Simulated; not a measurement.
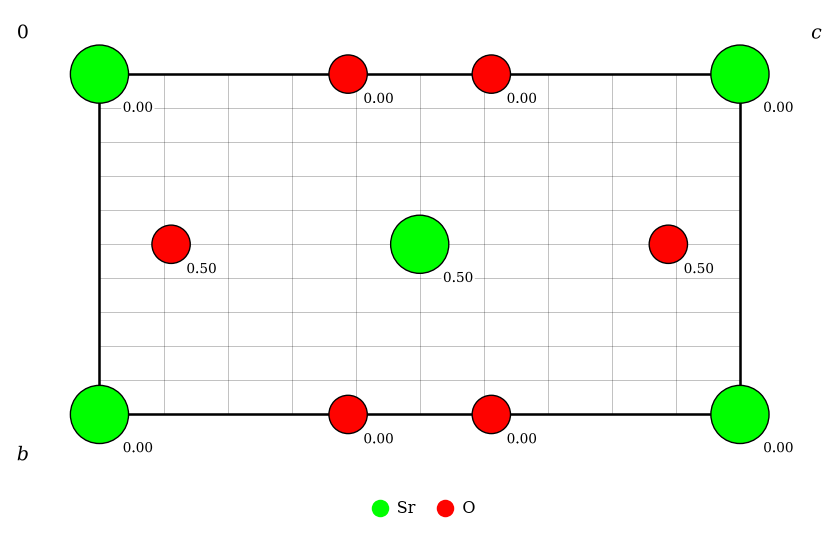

Plan of a unit cell projected along a (b down the page, c across); the numbers are heights as fractions of a, and atoms on the cell's edges are repeated. The grid marks tenths of b and c. Source: the geometry relaxed with DFT PBEsol, scalar-relativistic, plane waves, PAW. Geometry calculated from the standardised cell; symmetry tolerance 0.002 Å.

a = 3.514 Å, b = 3.514 Å, c = 6.614 Å, α = 90.00°, β = 90.00°, γ = 90.00°.

Q: What does the cell contain?

A: 2 Sr, 4 O: SrO2, Z = 2.

Q: Give the fractional coordinates of all atoms, to two places.

A:
| atom | x | y | z |
| --- | --- | --- | --- |
| Sr | 0.00 | 0.00 | 0.00 |
| O | 0.00 | 0.00 | 0.39 |
| O | 0.50 | 0.50 | 0.11 |
| Sr | 0.50 | 0.50 | 0.50 |
| O | 0.50 | 0.50 | 0.89 |
| O | 0.00 | 0.00 | 0.61 |

Run time: the PBEsol cell relaxation behind this (3 atoms in its input) took 30 s (wall time) on 4 threads of Arm Neoverse N1, with a peak memory of 0.41 GiB. The host was shared, and the program was a development build.
